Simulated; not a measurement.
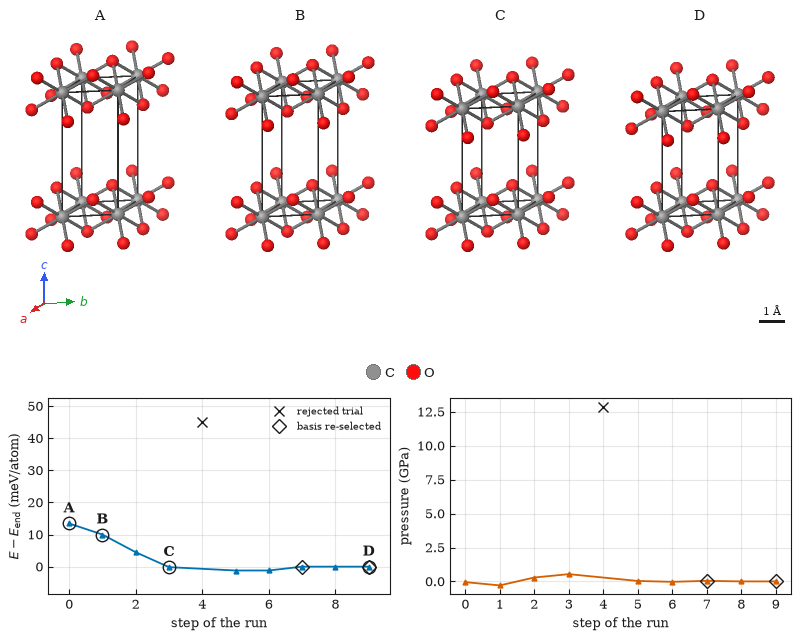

Frames of a relaxation of solid CO$_{2}$ (built on the ZrS2-164 type type), marked on the history of the run. Style: ball-and-stick. Shown: the cell of the calculation, slightly off an axis.

These are results of DFT, r2SCAN+rVV10, plane waves, PAW, not measurements. (plane-wave cutoff 500 eV; k-point mesh 12 × 12 × 4; occupations fermi dirac; smearing width 0.03 eV; no spin polarisation; cell and atoms relaxed; force threshold 0.01 eV/Å; at most 120 steps)

Question: What happens along the run?

Answer: The largest moves relative to the cell, 0.13 Å, are those of O atoms. C stays in place. Cell: a = b 2.345 → 2.349 Å (+0.2 %), c 5.353 → 4.541 Å (−15.2 %). Volume −14.9 %. The space group stays P-3m1 (No. 164). The energy falls by 13.4 meV per atom in 6 accepted moves (9 points after the start). Largest force component: 0.038 eV/Å at the start, 0.0001 eV/Å at the end. Pressure: −0.05 GPa at the start and 0.00 GPa at the end. The line search rejected the trial step at point 4 of the run, counted from 0. At 2 points the geometry stayed and the basis and grid were re-selected for the new cell (energy shift of 1.2 meV per atom at most each time). Energy changes below include the shifts from bases selected anew. From step 0 to 1: O atoms move most (0.03 Å), volume −2.9 %, energy −3.4 meV per atom. From step 1 to 3: O atoms move most (0.09 Å), volume −10.1 %, energy −10.2 meV per atom. From step 3 to 9: O atoms move most (0.03 Å), volume −2.5 %, energy +0.1 meV per atom.

```tsv
step	E − E(0), meV/atom	largest force component, eV/Å	pressure, GPa	volume, Å³/atom	note
0	0.00	0.0379	-0.05	8.498	
1	-3.45	0.0811	-0.29	8.248	
2	-8.96	0.1572	0.29	7.825	
3	-13.60	0.1678	0.54	7.416	
4	31.72	1.3637	12.87	6.630	rejected
5	-14.65	0.0165	0.04	7.223	
6	-14.64	0.0036	-0.03	7.233	
7	-13.45	0.0007	0.04	7.233	same geometry, new basis
8	-13.45	0.0000	0.00	7.233	
9	-13.45	0.0001	0.00	7.233	same geometry, new basis
```

Cost: the r2SCAN+rVV10 relaxation behind this (3 atoms in its input) took 19 s (wall time) on 2 threads of Arm Neoverse V2, with a peak memory of 0.39 GiB. Launch command: `dft run input.yaml --threads 2 --pin off --max-ram 2211MiB --backend cpu --events-out ev --progress --plain --runs-dir out`. The host was shared with other jobs. The program was a development build.
